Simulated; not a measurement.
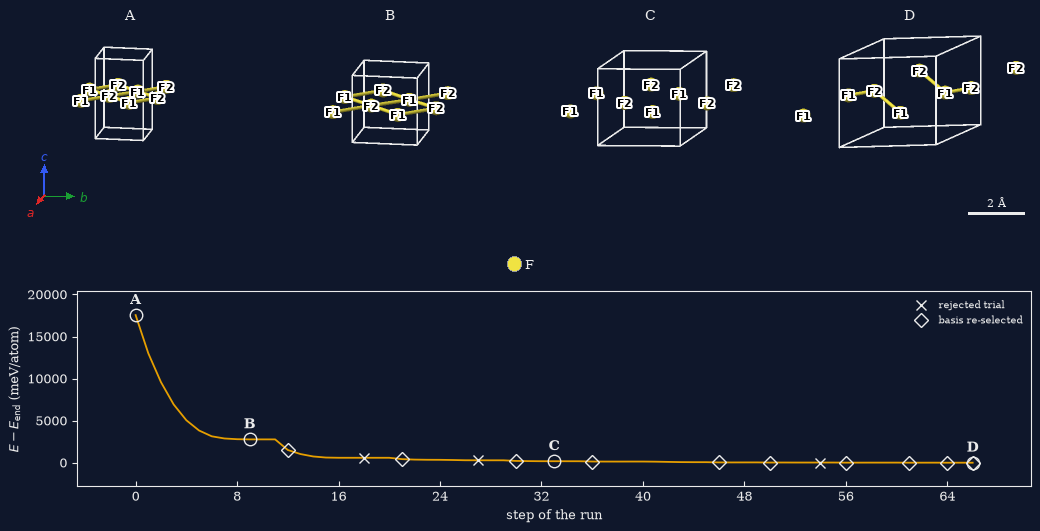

Frames of a relaxation of solid F (a generated structure, set up in Cmme) (coarse preliminary run), marked on the history of the run. Style: ball-and-stick. Shown: the cell of the calculation, slightly off an axis.

Method: DFT PBE+D3(BJ), scalar-relativistic, plane waves, PAW.

Input file:
```yaml
crystal:
  lattice:
    - [1.23441878, -1.24062551, 0.0]
    - [1.23441878, 1.24062551, 0.0]
    - [0.0, 0.0, 2.94687583]
  atoms:
    - { symbol: F, position: [0.25, 0.75, 0.49883337] }
    - { symbol: F, position: [0.75, 0.25, 0.50116663] }
basis:
  ecutwfc: 420
kpoints:
  mp_grid: { grid: [10, 10, 6] }
hamiltonian:
  xc: pbe
  dispersion: d3bj
scf:
  occupations: { method: gaussian, width: 0.1 }
  lower_state_search: "off"
output:
  forces: true
  stress: true
  eigenvalues: true
relax:
  adjacent_minimum: "off"
  f_tol: 0.04
  max_steps: 70
  cell: { stress_tol: 0.4 }
```

Command:
```bash
dft run input.yaml --threads 1 --pin off --max-ram 2560MiB --backend cpu --events-out ev --progress --plain --runs-dir out
```

What happens along the run?

Answer. Over 53 accepted moves (66 points after the start) the energy falls by 17548 meV per atom. The largest force component goes from 0.38 to 0.013 eV/Å. Pressure: 1265.31 GPa at the start and 0.19 GPa at the end. The line search rejected the trial steps at points 18, 27, 54 of the run, counted from 0. At 10 points the geometry stayed and the basis and grid were re-selected for the new cell (energy shift of 1262 meV per atom at most each time). The largest moves relative to the cell, 0.24 Å, are those of F1 and F2. F1 goes along −c. Cell: a = b 1.750 → 3.491 Å (+99.5 %), c 2.947 → 3.255 Å (+10.5 %), γ 90.3° → 124.4°. Volume +262.5 %. Near-neighbour distances that change, for instance: F1–F2 1.241 → 3.127 Å, F1–F2 (another image) 1.234 → 1.699 Å. Near contacts open: F1–F2 (1.24 → 3.13 Å). The space group stays Cmme (No. 67). Cost: 2 min on 1 thread of Arm Neoverse V1 (shared host), peak memory 0.35 GiB. Energy changes below include the shifts from bases selected anew. From step 0 to 9: volume +51.6 %, energy −14774 meV per atom. From step 9 to 33: volume +71.6 %, energy −2598 meV per atom. From step 33 to 66: F atoms move most (0.25 Å), volume +39.4 %, energy −176 meV per atom.

```tsv
step	E − E(0), meV/atom	largest force component, eV/Å	pressure, GPa	volume, Å³/atom	note
0	0.00	0.3769	1265.31	4.513	
1	-4542.14	0.3462	938.79	4.970	
2	-7976.78	0.3355	682.03	5.432	
3	-10623.71	0.3268	475.35	5.916	
4	-12501.81	0.2599	304.88	6.409	
5	-13717.97	0.1898	172.36	6.894	
6	-14408.60	0.1106	69.97	7.266	
7	-14666.27	0.0426	22.49	7.242	
8	-14753.60	0.0036	4.71	7.029	
9	-14773.70	0.0150	-0.64	6.842	
10	-14774.73	0.0008	1.10	6.783	
13	-16518.55	0.0086	83.84	7.443	
16	-16959.74	0.0104	1.71	9.099	
19	-16960.84	0.0000	-0.13	9.123	
22	-17177.45	0.0105	12.47	9.805	
25	-17225.23	0.0012	-1.88	10.708	
28	-17261.48	0.0012	0.20	10.447	
31	-17357.24	0.0024	5.68	10.869	
34	-17372.71	0.0004	-0.18	11.757	
37	-17412.22	0.0010	1.65	12.073	
39	-17409.76	0.0804	-0.60	12.857	
42	-17450.95	0.0664	-5.22	13.476	
45	-17484.61	0.0068	-0.07	12.643	
48	-17512.33	0.0167	0.38	13.678	
51	-17523.44	0.0231	-0.06	14.702	
54	-17524.95	0.0893	0.27	14.634	rejected
57	-17538.61	0.0168	0.07	14.924	
60	-17535.15	0.0323	-0.22	15.447	
63	-17541.44	0.0035	0.01	16.020	
66	-17547.71	0.0130	0.19	16.361	same geometry, new basis
```
